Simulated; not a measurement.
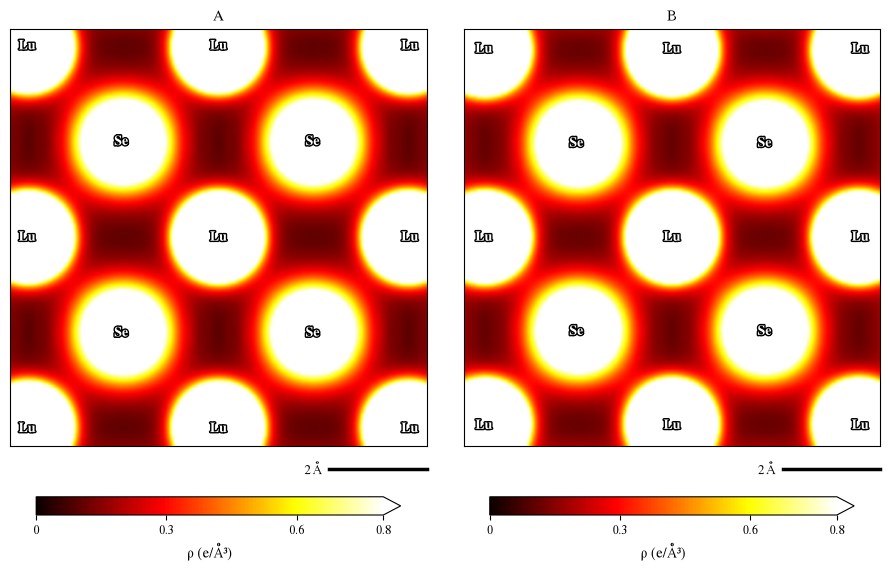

LuSe. The valence electron density of two cells that differ in size and shape, on the (110) plane of each (indices in the axes of the calculation cell), at one length scale and on one colour scale: A has 23.1 Å³ an atom and B 21.4.

These are results of DFT PBEsol, scalar-relativistic, plane waves, PAW, not measurements.

Core electrons are frozen (PAW), and the valence fields are smoothed inside the atomic spheres.

The larger cell:

```cif
data_structure
_symmetry_space_group_name_H-M 'P 1'
_symmetry_Int_Tables_number 1
_cell_length_a 4.0883
_cell_length_b 4.0883
_cell_length_c 3.9213
_cell_angle_alpha 61.342
_cell_angle_beta 61.342
_cell_angle_gamma 57.316
_cell_volume 46.20
loop_
_atom_site_label
_atom_site_type_symbol
_atom_site_fract_x
_atom_site_fract_y
_atom_site_fract_z
_atom_site_occupancy
Lu1 Lu 0.50000 0.50000 0.50000 1
Se1 Se 0.00000 0.00000 0.00000 1
```

The smaller cell: a = 3.963 Å, b = 3.963 Å, c = 3.856 Å, α = 60.89°, β = 60.89°, γ = 58.22°.

What does the compression do to the bonding and the properties?

From the larger cell to the smaller, the shortest Lu–Se contact goes from 2.77 to 2.73 Å, and the density at its midpoint from 0.29 to 0.31 e/Å³; the pressure goes from −4.4 to 0.8 GPa.

Time and hardware: of two timed runs behind this (PBEsol single point; inputs of 2 atoms), the shorter needed 7.2 s of wall time and the longer 8.2 s, on 2 threads of Intel Xeon 6975P-C (Granite Rapids). Launch command: `dft run input.yaml --threads 2 --pin off --max-ram 5120MiB --backend cpu --events-out ev --progress --plain --runs-dir out`. The hosts were shared, and the program was a development build.
